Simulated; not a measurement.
System: Cu.

Method: a formula put on the sites of a structure type, uncorrected energy per atom over the elements' standard states (H N O F Cl as gases), plane-wave PAW DFT, cell and atoms relaxed at 0 K and 0 GPa, spin start parallel or as listed, metals to 4 meV/atom. Level: PBEsol, no spin polarisation.

```csv
setting,value
wave cutoff,420 eV
```

The names give the starting types; a cell can relax into another structure.

Predict the energy above the element's standard state of each starting structure type. The cases: beta-tungsten (A15); iodine type; alpha-gallium type.

The lowest is iodine type; the next, beta-tungsten (A15), is 0.115 eV/atom higher.

| starting structure type | energy above the element's standard state (eV/atom) | volume per atom (Å³) | final space group number |
| --- | --- | --- | --- |
| beta-tungsten (A15) | 0.114 | 11.60 | 223 |
| iodine type | −0.001 | 11.31 | 225 |
| alpha-gallium type | 0.183 | 11.89 | 69 |

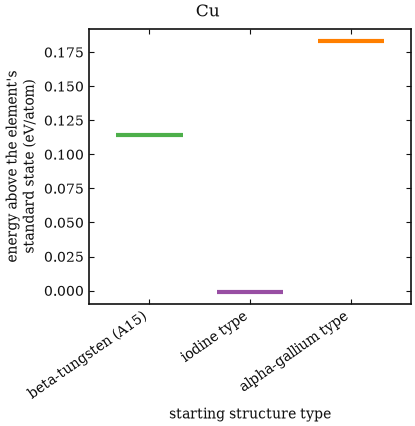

Run times: 3 timed runs behind this (PBEsol cell relaxation) took 63 s to 7.8 min of wall time each, on one thread (processor not recorded). The program was a development build.
